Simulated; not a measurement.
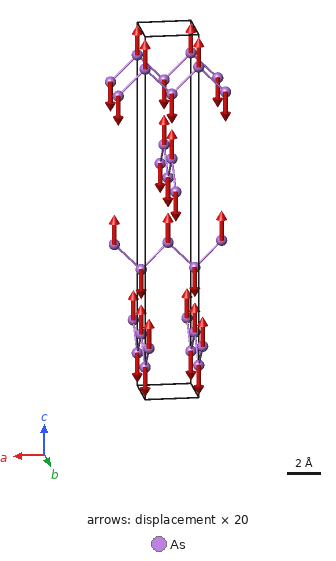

This is a relaxation of solid As (a generated structure, set up in I4_1/amd). The starting structure is drawn; red arrows show the displacements (the part carried along by the change of the cell is left out), 20 times their true length.

The picture is a ball-and-stick view of the conventional cell (2 times the calculation's cell), seen from a free direction. Lengths and directions refer to the drawn axes.

The calculation used DFT PBE, scalar-relativistic, plane waves, PAW. Settings: plane-wave cutoff 420 eV; k-point mesh 20 × 20 × 20; occupations gaussian; smearing width 0.1 eV; no spin polarisation; cell and atoms relaxed; force threshold 0.01 eV/Å; at most 80 steps.

> What did the optimiser do to the structure, and how much energy did it gain?

The largest moves relative to the cell, 0.096 Å, are those of As atoms. The drawn cell changes as follows: a = b 3.375 → 3.177 Å (−5.9 %), c 23.440 → 22.861 Å (−2.5 %); the volume changes by −13.6 %. Among the contacts that change: As–As 2.385 → 2.428 Å. Among the angles between lasting bonds that change: As–As–As 90.1° → 81.7°. The space group stays I4_1/amd (No. 141). The energy falls by 81.4 meV per cell of the calculation in 10 accepted moves (12 points after the start). The largest force component goes from 0.29 to 0.00047 eV/Å. Pressure: 0.14 GPa at the start and −0.01 GPa at the end. The line search rejected the trial step at point 4 of the run, counted from 0. At 1 point the geometry stayed and the basis and grid were re-selected for the new cell (energy shift of 1.4 meV per cell of the calculation at most each time).

The PBE cell relaxation behind this (4 atoms in its input) took 26 min of wall time on one thread of Arm Neoverse V2, with a peak memory of 2 GiB. Launch command: `dft run input.yaml --threads 1 --pin off --max-ram 2560MiB --backend cpu --events-out ev --progress --plain --runs-dir out`. The host was shared, and the program was a development build.
